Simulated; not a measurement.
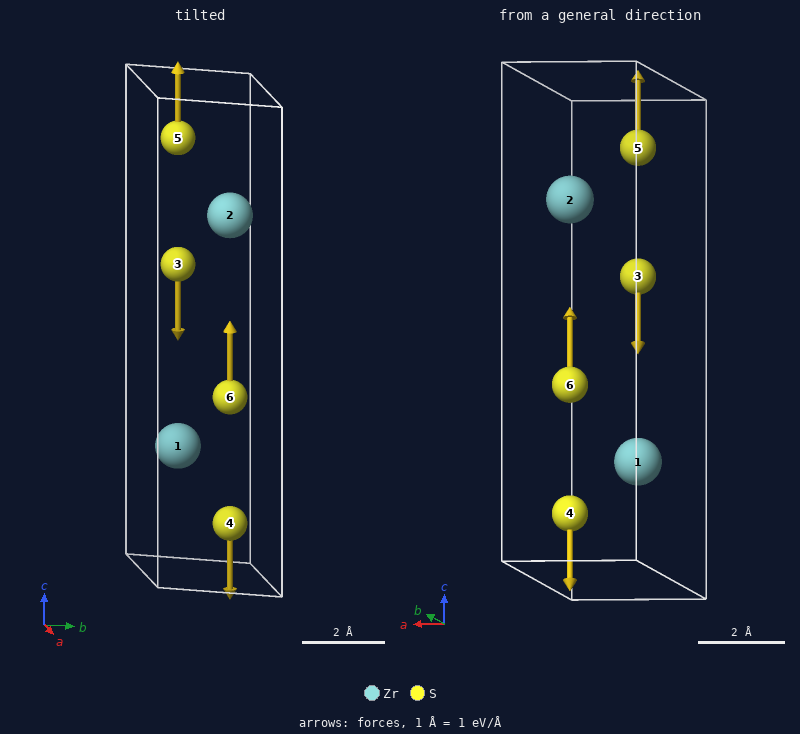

Shown here is a spheres-only view of the crystal, taken slightly off an axis and from a general direction. The frame is the simulation cell; atoms at its boundary are shown with their periodic copies. The arrows are the computed forces on the atoms.

System: ZrS2. The numbers come from DFT, PAW plane waves, r2SCAN, using E_cut = 500 eV, k-point mesh 9×9×2, Gaussian smearing of 0.12 eV, no spin polarisation.

> Are the forces small enough to call this converged?

No. The atoms still feel forces of up to about 1.5 eV/Å, far above a usual threshold of 0.01 to 0.03 eV/Å.

> Which atom is furthest from force balance?

All S atoms, about 1.5 eV/Å.

Shown is a generated cell, made by putting these elements into a known structure type (the compound may or may not exist in this form), as it stood before any relaxation. It was run through an electronic-structure code as a DFT input.

The run behind this (6 atoms in its input) took 49 s of wall time on one thread (processor not recorded). The command was `dft run input.yaml --threads 1 --pin off --max-ram 2560MiB --backend cpu --events-out ev --progress --plain --runs-dir out`. The program was a development build.
